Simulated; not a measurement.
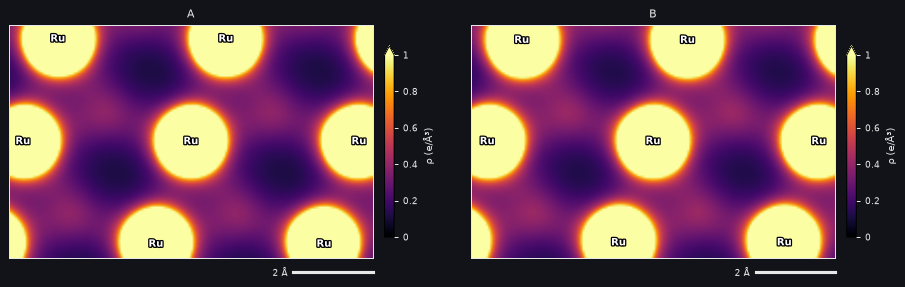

Ru. The valence electron density of two cells that differ in size, on the (001) plane of each (indices in the axes of the calculation cell), at one length scale and on one colour scale; one has 14.2 and the other 14.8 Å³ an atom.

Level of theory: DFT, PBE, plane waves (420 eV) with PAW, scalar-relativistic.

The density is the valence pseudo-density of a PAW calculation; it isn't the true density close to the nuclei.

The larger cell:

```yaml
crystal:
  lattice:
    - [-3.03695, 2.62471, 1.33261]
    - [2.62471, -3.03695, 1.33261]
    - [2.28155, 2.28155, -2.08764]
  atoms:
    - { symbol: Ru, position: [0.98079, 0.01921, 0.00000] }
    - { symbol: Ru, position: [0.76921, 0.23079, 0.50000] }
```

The smaller cell: a = 4.172 Å, b = 4.172 Å, c = 3.791 Å, α = 103.24°, β = 103.24°, γ = 142.37°.

**Which panel shows the smaller cell, and what does the compression change?**

Panel B is the smaller cell, by 4 % in volume. From the larger cell to the smaller, one Ru–Ru contact goes from 2.73 to 2.69 Å, and the density at its midpoint from 0.37 to 0.39 e/Å³.

Cost: of two timed runs behind this (inputs of 2 atoms), the shorter took 76 s of wall time and the longer 2.4 min, on one thread of Intel Xeon Platinum 8259CL (Skylake/Cascade Lake). For example: PBE equation of state, 76 s. The hosts were shared, and the program was a development build.
